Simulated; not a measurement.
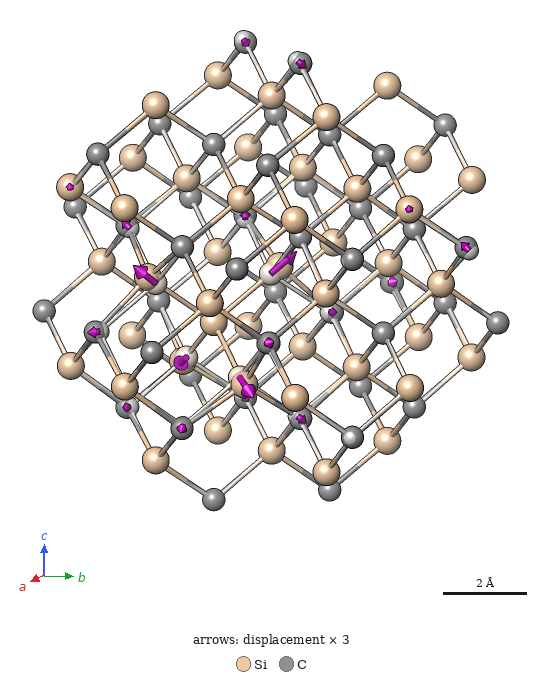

A relaxation of a defect cell of composition Si$_{33}$C$_{31}$. The starting structure is drawn faded, the final one solid; purple arrows show the displacements, magnified 3 times.

Style: ball-and-stick. Shown: the atoms within 5.8 Å of the atom that moves most (axes of the cell of the calculation (origin shifted)), slightly off an axis.

Theory: DFT, PBEsol, PAW, plane waves. Set-up: plane-wave cutoff 420 eV; k-point mesh 1 × 1 × 1; mesh shifted by (0.25, 0.25, 0.25); no spin polarisation; atoms relaxed in a fixed cell; force threshold 0.03 eV/Å; at most 80 steps.

Q: Which element moves most?

A: Silicon: up to 0.29 Å, against 0.11 Å for carbon.

Q: Describe the change and its energy.

A: The largest moves, 0.29 Å, are those of Si atoms. Largest moves by element: Si 0.29 Å, C 0.11 Å. The cell stays as it was. Some distances before and after: Si–Si 3.034 → 3.507 Å, Si–Si 3.059 → 3.505 Å, Si–Si 3.087 → 3.508 Å, Si–Si 1.844 → 2.146 Å. Among the angles between lasting bonds that change: Si–C–Si 111.4° → 102.2°, Si–Si–C 111.9° → 103.1°, Si–C–Si 111.3° → 102.5°. Over 3 accepted moves (4 points after the start) the energy falls by 6.376 eV per cell of the calculation. The largest force component goes from 7.9 to 0.026 eV/Å. The line search rejected the trial step at point 3 of the run, counted from 0.

Run time: a run of the PBEsol relaxation behind this (64 atoms in its input) needed 17 s of wall time on 7 threads of Arm Neoverse V2. Command: `dft run in.yaml --threads 7 --pin off --max-ram 13300MiB --runs-dir r --events-out ev --progress --plain`. The host was shared, and the program was a development build.
